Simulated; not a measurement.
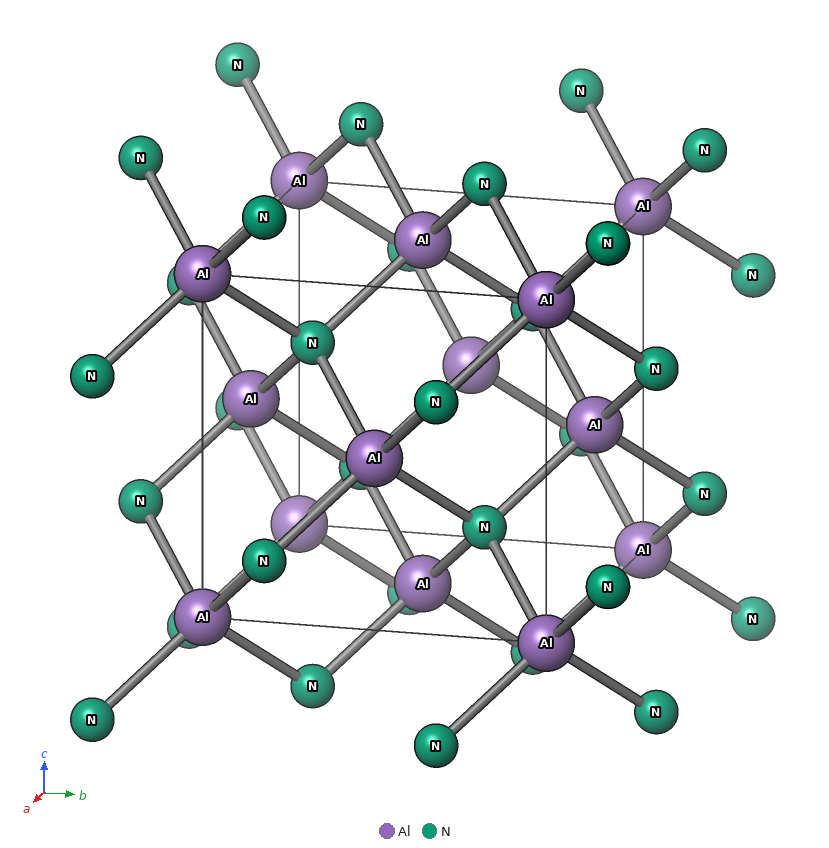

A ball-and-stick rendering, viewed slightly off an axis. The lines enclose the drawn cell (a repeat of the simulation cell); boundary atoms appear with their images. Periodic images bonded to atoms of the box are shown as well.

AlN, a = 4.370 Å, b = 4.370 Å, c = 4.370 Å, α = 90.00°, β = 90.00°, γ = 90.18°. Within 0.01 Å the space group is F-43m (No. 216), face-centred cubic: zinc blende (sphalerite type). The structure comes from a structure type filled with these elements by a generator (whether the compound takes this form wasn't checked). The cell was then strained or its atoms displaced on purpose. It was the input of a calculation with the program.

This one geometry was computed with an electronic-structure code (DFT, plane waves, PAW) at three levels of theory: r2SCAN, HSE06 and PBE. It was relaxed with r2SCAN and then strained.

> Which level gives the highest pressure at this volume, and what does that say about its equilibrium volume?

Highest: PBE (4.6 GPa), which points to the largest equilibrium volume. Lowest, with the smallest volume: HSE06 (-0.6 GPa). Levels within 0.5 GPa of each other can't be told apart.

> How does the band gap change with the level of theory?

PBE: a gap of 3.31 eV, indirect; r2SCAN: a gap of 3.93 eV, indirect; HSE06: a gap of 4.54 eV, indirect.

> Collect the results in a table.

| level | cutoff (eV) | k-mesh of the run's cell | gap (eV) | pressure (GPa) |
| --- | --- | --- | --- | --- |
| r2SCAN | 500 | 10×10×10 | 3.93 | 0.0 |
| HSE06 | 420 | 8×8×8 | 4.54 | -0.6 |
| PBE | 420 | 10×10×10 | 3.31 | 4.6 |

Gaps are taken on the k-mesh, the band path or extra points of each run.

Wall-clock times with 2 atoms in the input: PBE single point, 1.3 s; r2SCAN single point, 2.5 s; HSE06 single point, 24 s. They ran on 4 threads (processor not recorded). This isn't a like-for-like benchmark. The program was a development build.
